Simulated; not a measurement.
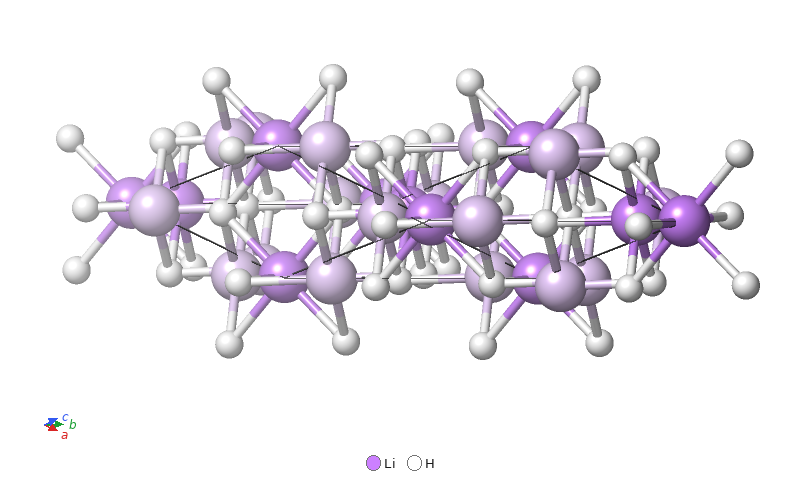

Shown here is a ball-and-stick view of the crystal, taken slightly off an axis. The edges of the simulation cell are marked. Periodic images bonded to atoms of the box are shown as well, in fainter colours.

Input for the calculation:
```yaml
crystal:
  lattice:
    - [1.4032998928, 0.8101955875, 9.5201129986]
    - [-1.4032998928, 0.8101955875, 9.5201129986]
    - [0.0, -1.620391125, 9.5201130028]
  atoms:
    - { symbol: Li, position: [0.0, 0.0, 0.0] }
    - { symbol: Li, position: [0.5, 0.5, 0.5] }
    - { symbol: Li, position: [0.914248, 0.914248, 0.914248] }
    - { symbol: Li, position: [0.085752, 0.085752, 0.085752] }
    - { symbol: H, position: [0.792842, 0.792842, 0.792842] }
    - { symbol: H, position: [0.207158, 0.207158, 0.207158] }
    - { symbol: H, position: [0.623828, 0.623828, 0.623828] }
    - { symbol: H, position: [0.376172, 0.376172, 0.376172] }
basis:
  ecutwfc: 420
kpoints:
  mp_grid: { grid: [12, 12, 12] }
  band_path:
    path:
      - [[0.0, 0.0, 0.0], [0.5, 0.5, 0.5], [0.82850492, 0.17149508, 0.5]]
      - [[0.5, -0.17149508, 0.17149508], [0.5, 0.0, 0.0], [0.0, 0.0, 0.0], [0.33574754, -0.33574754, 0.0]]
      - [[0.66425246, 0.0, 0.33574754], [0.5, 0.0, 0.5], [0.0, 0.0, 0.0]]
    npoints: 14
hamiltonian:
  xc: pbesol
scf:
  occupations: { method: gaussian, width: 0.02 }
  n_extra_bands: 20
output:
  forces: true
  stress: true
  eigenvalues: true
  populations: true
  dos: { projected: true, de: 0.02, nscf_kmesh: { grid: [18, 18, 18] } }
  bader: true
  write_density: true
  write_potential: true
  elf: true
  volumetric_format: npy
```
Run as:
```sh
dft run input.yaml --threads 4 --pin off --max-ram 8192MiB --backend cpu --events-out ev --progress --plain --runs-dir out
```

Electronic-structure method: DFT PBEsol, scalar-relativistic, plane waves, PAW. Parameters: plane-wave cutoff 420 eV, the zone sampled with 12×12×12 points, Gaussian smearing of 0.02 eV, no spin polarisation.

Q: What charge does Bader's analysis assign to each element?

A: Li +0.85 e; H -0.85 e.

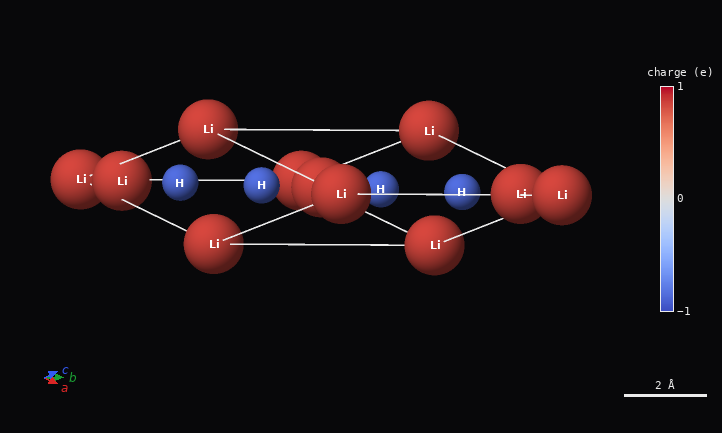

The atoms coloured by those charges.

The initial geometry was a structure type filled with these elements by a generator (whether the compound takes this form wasn't checked). Earlier steps of the study may have refined or changed the cell and positions. It was run through an electronic-structure code as a DFT input.

The PBEsol single point behind this (8 atoms in its input) needed 20 s of wall time on 4 threads of Arm Neoverse V2, with a peak memory of 0.77 GiB. The host was shared with other jobs. The program was a development build.
